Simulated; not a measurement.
**Run report: Al8GaSb10, density-of-states calculation (part 1 of 2)**

The run: density-of-states calculation of Al8GaSb10 (P1, 19 atoms in the cell). Method and program: DFT PBE, scalar-relativistic, plane waves, PAW, no spin polarisation.

The structure was built on a prototype by a generator; it need not be a known phase. It belongs to a series of runs on one base structure; here: 1 of 2 Ga atoms taken out at random, relaxed. Figures and captions count atoms from 1; the log counts them from 0 in places.

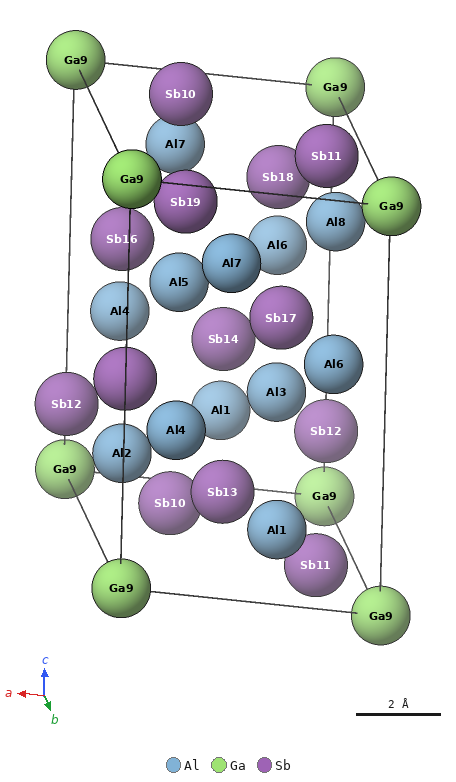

Figure 1. The structure as given in the input (spheres-only view of the cell of the calculation, seen at an oblique angle; atoms are numbered from 1 in the order of the input). An atom can appear more than once, as a periodic image.

**Summary**

```tsv
quantity	value
outcome	converged
space group (tolerance 0.01 Å)	P1 (1)
electrons treated	187
free energy	−72929.0327 eV
Fermi energy	6.072 eV
gap on the k-point mesh	none (metallic)
pressure	0.02 GPa
largest force (length of the vector)	0.084 eV/Å
hardware	4 threads of Intel Xeon (Granite Rapids), 192 GiB of memory available, shared host
wall time	52 s (CPU time 3.4 min)
peak memory	2.7 GiB
```

**Input file**
```yaml
crystal:
  lattice:
    - [4.379563, 0.005552, -6.129253]
    - [-4.360662, 0.074542, -6.116633]
    - [2.106489, 10.663808, -3.130002]
  atoms:
    - { symbol: Al, position: [0.4058264063, 0.0103036542, 0.1860953012] }
    - { symbol: Al, position: [0.8944039828, 0.5084791314, 0.193941463] }
    - { symbol: Al, position: [0.3061692478, 0.5053483477, 0.3815422882] }
    - { symbol: Al, position: [0.8005683481, 0.9987991809, 0.3991376447] }
    - { symbol: Al, position: [0.6882242249, 0.4913292332, 0.6205867236] }
    - { symbol: Al, position: [0.2021969565, 0.9998953969, 0.6001604354] }
    - { symbol: Al, position: [0.6006891084, 0.9816918082, 0.8153120878] }
    - { symbol: Al, position: [0.0948371162, 0.4999403219, 0.8106466404] }
    - { symbol: Ga, position: [0.9945931684, 0.9946997464, 0.9987188218] }
    - { symbol: Sb, position: [0.6264470473, 0.1691009244, 0.9908170154] }
    - { symbol: Sb, position: [0.1632778364, 0.6209914065, 0.0017684086] }
    - { symbol: Sb, position: [0.0259042001, 0.1312625698, 0.1958678883] }
    - { symbol: Sb, position: [0.5314714752, 0.6297234784, 0.1592690284] }
    - { symbol: Sb, position: [0.42854594, 0.1266158712, 0.3927357376] }
    - { symbol: Sb, position: [0.9150372214, 0.6208663026, 0.4073348538] }
    - { symbol: Sb, position: [0.8241226833, 0.1120240553, 0.6066083565] }
    - { symbol: Sb, position: [0.3219003069, 0.622425593, 0.5964196353] }
    - { symbol: Sb, position: [0.2334774244, 0.1235419684, 0.8008070312] }
    - { symbol: Sb, position: [0.6947042026, 0.5958960222, 0.8474450874] }
basis:
  ecutwfc: 420
kpoints:
  mp_grid: { grid: [5, 5, 3] }
hamiltonian:
  xc: pbe
scf:
  occupations: { method: gaussian, width: 0.1 }
  n_extra_bands: 9
output:
  forces: true
  stress: true
  eigenvalues: true
  populations: true
  dos:
    method: { smearing: { sigma: 0.1, scheme: gaussian } }
    projected: true
    de: 0.02
  write_density: true
  write_potential: true
  elf: true
  volumetric_format: npy
```

Command:
```bash
dft run input.yaml --threads 4 --pin off --max-ram 9216MiB --backend cpu --events-out ev --progress --plain --runs-dir out
```

**The program's output**
```
scf.n_extra_bands = 9 over 94 filled bands (N_el = 187.0): the run solves 103 bands
Engine: dft, x86_64-unknown-linux-gnu
Pseudopotentials: kind: paw
Pseudopotential: Al, paw, valence charge 3, recommended cutoff 420 eV (normal), Al.paw
Pseudopotential: Ga, paw, valence charge 13, recommended cutoff 420 eV (normal), Ga.paw
Pseudopotential: Sb, paw, valence charge 15, recommended cutoff 420 eV (normal), Sb.paw
Functional definition: PBE
  parameter kappa = 0.804
  parameter beta = 0.06672455060314922
  exchange = pbe_x(kappa = kappa, mu = beta*pi^2/3)
  correlation = pbe_c(beta = beta)
Crystal: 19 atoms, lattice volume = 570.475 Å³
Basis set: ecut = 420 eV, 11167 PW (Γ), exchange–correlation on 108×108×160 points (8 copies of the dense FFT grid, shifted against one another)
Bands: 103, of which v1, the nominal top of the filled ones, is band 94 counted from 1 (93 counted from 0)
Symmetry: 1 space group operations
Space group: P1 (ITA 1), of the structure as read, at distance tolerance 8.3e-5 Å
k-points: 38 of 75 (time reversal used)
Non-local potential: Al, projectors of the file, l = 0: 2, l = 1: 2, l = 2: 1
Non-local potential: Ga, projectors of the file, l = 0: 2, l = 1: 2, l = 2: 3, l = 3: 1
Non-local potential: Sb, projectors of the file, l = 0: 2, l = 1: 2, l = 2: 2, l = 3: 2
PAW form: soft (Blöchl's): semilocal exchange-correlation on the pseudo side does not see the compensation charge
PAW one-centre angular grid: Al, 110 points (default); XC on 64 Gauss nodes
PAW one-centre angular grid: Ga, 590 points (default); XC on 64 Gauss nodes
PAW one-centre angular grid: Sb, 590 points (default); XC on 64 Gauss nodes
Initial density: superposition of atomic densities (neutral atoms: chi_scale 0, normalization atom), corrected by the library's trained network
Initial wavefunctions: pseudopotential atomic-orbital guess
Functional: x = pbe(κ = 0.804, μ = 0.2195149727645171), c = pbe(β = 0.06672455060314922)
SCF iter   1: F=—  HF=-72929.073863 eV  |F-HF|=—  |Δ(HF+E_count)|=         —  Δρ=2.67e-3  dr2=1.75e-1  ethr=1.77e-3  ⟨swp⟩=6.7  Hψ=16291  notcnv=0
preconditioner: auto → LDOS  [metal: Δε(μ)=0.002 eV  Ē_g=7.420 eV  σ=0.100 eV  W_gap=0.01  n_scr=112 (ndim 8)  ℏωp=14.5 eV  f_vac=0.014  D(μ)=5.13/eV (n_scr^D=22)  β→1.0]
SCF iter   2: F=—  HF=-72929.037104 eV  |F-HF|=—  |Δ(HF+E_count)|=   3.68e-2  Δρ=1.18e-3  dr2=1.71e-2  ethr=9.34e-5  ⟨swp⟩=2.0  Hψ=7543  notcnv=0  defer=17
preconditioner: auto → Kerker (q_TF=auto, 2.265 Å⁻¹)  [metal: Δε(μ)=0.003 eV  Ē_g=7.401 eV  σ=0.100 eV  W_gap=0.02  n_scr=112 (ndim 8)  ℏωp=14.5 eV  f_vac=0.010  D(μ)=5.47/eV (n_scr^D=22)  β→0.5]
SCF iter   3: F=—  HF=-72929.033002 eV  |F-HF|=—  |Δ(HF+E_count)|=   4.10e-3  Δρ=4.45e-4  dr2=3.09e-3  ethr=9.12e-6  ⟨swp⟩=2.0  Hψ=6465  notcnv=0  defer=17
SCF iter   4: F=—  HF=-72929.032818 eV  |F-HF|=—  |Δ(HF+E_count)|=   1.84e-4  Δρ=2.50e-4  dr2=6.76e-4  ethr=1.65e-6  ⟨swp⟩=2.0  Hψ=5490  notcnv=0  defer=17
SCF iter   5: F=—  HF=-72929.032545 eV  |F-HF|=—  |Δ(HF+E_count)|=   2.73e-4  Δρ=1.05e-4  dr2=1.62e-4  ethr=3.62e-7  ⟨swp⟩=2.0  Hψ=5471  notcnv=0  defer=17
SCF iter   6: F=—  HF=-72929.032543 eV  |F-HF|=—  |Δ(HF+E_count)|=   1.69e-6  Δρ=4.53e-5  dr2=3.28e-5  ethr=8.64e-8  ⟨swp⟩=2.0  Hψ=5475  notcnv=0  defer=17
SCF iter   7: F=—  HF=-72929.032697 eV  |F-HF|=—  |Δ(HF+E_count)|=   1.54e-4  Δρ=1.65e-5  dr2=3.99e-6  ethr=1.75e-8  ⟨swp⟩=2.0  Hψ=5552  notcnv=0  defer=3
SCF iter   8: F=—  HF=-72929.032699 eV  |F-HF|=—  |Δ(HF+E_count)|=   1.95e-6  Δρ=6.44e-6  dr2=8.26e-7  ethr=2.14e-9  ⟨swp⟩=2.0  Hψ=5293  notcnv=0  defer=1
SCF iter   9: F=—  HF=-72929.032700 eV  |F-HF|=—  |Δ(HF+E_count)|=   3.83e-7  Δρ=2.30e-6  dr2=1.38e-7  ethr=4.42e-10  ⟨swp⟩=2.0  Hψ=5290  notcnv=0  defer=1
SCF iter  10: F=-72929.032700 eV  HF=-72929.032700 eV  |F-HF|=2.94e-9  |Δ(HF+E_count)|=   4.04e-8  Δρ=8.01e-7  dr2=1.49e-8  ethr=5.35e-11  ⟨swp⟩=15.7  Hψ=26476  notcnv=0
SCF 1 converged in 10 iterations: F = -72929.032700 eV  dr2 = 1.49e-8
  greatest PAW one-centre occupation: 0.996 electrons in one spin orbital (limit 2), on the Sb atom at site 9 (counted from 0), in its partial waves of l = 2
```

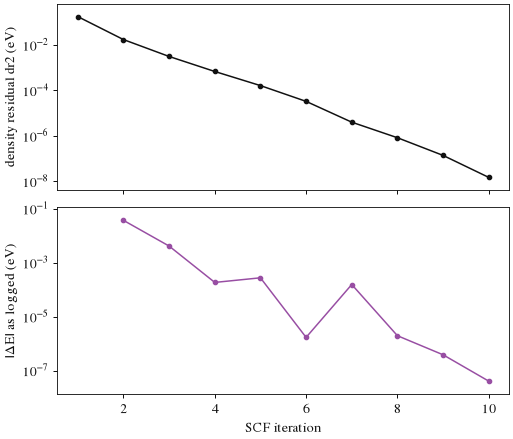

Figure 2. Convergence of the self-consistent field: density residual dr2 and size of the energy change against the SCF iteration. The residual falls at every step.

```
SCF converged after 10 iterations
Free energy (F): -72929.032700 eV
Harris-Foulkes:  -72929.032700 eV  (|F-HF|=2.94e-9)
Internal energy: -72929.005611 eV  (E = F + TS)
E sigma→0 (E₀):  -72929.019155 eV
Entropy (-TS):   -0.027089 eV (-1.426 meV/atom)
Fermi energy:    6.072020 eV
--- Per-component energies (eV) ---
  E_band       = -2162.393178
  E_kinetic    = 2355.754337
  E_local      = -22115.473928  (includes V_loc(G=0)·N_el)
  E_nonlocal   = 4139.630541
  E_hartree    = 10051.614880
  E_xc         = -1760.026586
  E_vxc        = -1237.481219  (∫ρ·V_xc dr)
  E_paw        = -51493.623786  (= ΣΔE_a)
  E_vpaw       = -5408.053855  (= ΣTr[D̂ρ^β])
  E_aug_tail   = -0.000145  (compensation charges beyond the density's cutoff)
  E_ewald      = -14106.880924
  E_smearing   = -0.027089  (= −TS)
  E_closure    = 0.000000  (closes the sum)
  Σ components = -72929.032700   (vs F -72929.032700, Δ=0.00e0)
--- Forces (eV/Å), atoms counted from 1 ---
  atom   1  Al     0.03891572    -0.02519099     0.02370893
  atom   2  Al    -0.04399531     0.00888250     0.00064717
  atom   3  Al    -0.00021810     0.00726282     0.02919866
  atom   4  Al     0.02062947     0.02057472     0.04354023
  atom   5  Al     0.01312341     0.03712336     0.04496903
  atom   6  Al     0.00546243    -0.00591885     0.03430848
  atom   7  Al     0.05148824     0.00427944     0.02924529
  atom   8  Al    -0.05910481     0.05176158     0.00296865
  atom   9  Ga    -0.00277094     0.01950737     0.04956378
  atom  10  Sb    -0.03244370     0.01774560    -0.02128019
  atom  11  Sb     0.03006256    -0.01255573     0.01589945
  atom  12  Sb     0.00204114    -0.01983502    -0.01049610
  atom  13  Sb    -0.00849764     0.05795865    -0.02695408
  atom  14  Sb    -0.01128631     0.02461826    -0.04763492
  atom  15  Sb     0.00552908    -0.03663267    -0.03939853
  atom  16  Sb    -0.05105422    -0.02092539    -0.04945243
  atom  17  Sb     0.02679171    -0.04407949    -0.02748087
  atom  18  Sb     0.00823301    -0.01519094    -0.00454289
  atom  19  Sb     0.00709587    -0.06937990    -0.04680322
  max |Σ_I F_I| component: 6.44e-6 eV/Å
--- Stress (GPa, compression-positive) ---
        0.013155       0.004853      -0.048488
        0.004853       0.025091       0.065479
       -0.048488       0.065479       0.023397
  P = ⅓ Tr σ = 0.0205 GPa (0.205 kbar)
--- Band table (eV; the first three rows and the last of 38) ---
  k-point 0: bands = ["-22.5101", "-22.5004", "-22.4912", "-22.4387", "-22.4362", "-22.3571", "-22.3522", "-22.3433", "-22.3046", "-22.3004", "-22.2086", "-22.2076", "-22.2028", "-22.2009", "-22.1920", "-22.1866", "-22.1832", "-22.1780", "-22.1772", "-22.1728", "-22.1369", "-22.1315", "-22.1302", "-22.1290", "-22.1281", "-22.1274", "-22.1208", "-22.1197", "-22.1121", "-22.1102", "-22.1098", "-22.1080", "-22.1066", "-22.1060", "-22.1016", "-22.0896", "-22.0877", "-22.0776", "-22.0771", "-22.0663", "-22.0632", "-22.0621", "-22.0586", "-22.0559", "-22.0551", "-22.0538", "-22.0414", "-22.0407", "-22.0396", "-22.0386", "-8.3854", "-8.3785", "-8.3629", "-8.3364", "-8.3311", "-4.5034", "-3.6126", "-3.4947", "-3.1389", "-2.9649", "-2.9480", "-2.5386", "-2.4610", "-2.3980", "-2.3213", "0.4302", "0.8198", "0.8962", "0.9126", "0.9760", "1.1477", "1.6502", "2.4602", "2.9010", "3.0166", "3.1027", "3.1650", "3.5257", "3.8568", "3.8922", "4.0019", "4.0697", "4.2538", "4.2945", "4.3298", "4.3666", "4.9006", "5.2872", "5.6255", "5.6600", "5.7441", "5.8101", "6.5907", "6.6848", "6.8347", "7.5205", "7.7210", "7.7413", "7.8468", "8.6846", "8.8538", "8.9374", "9.3272"]
```
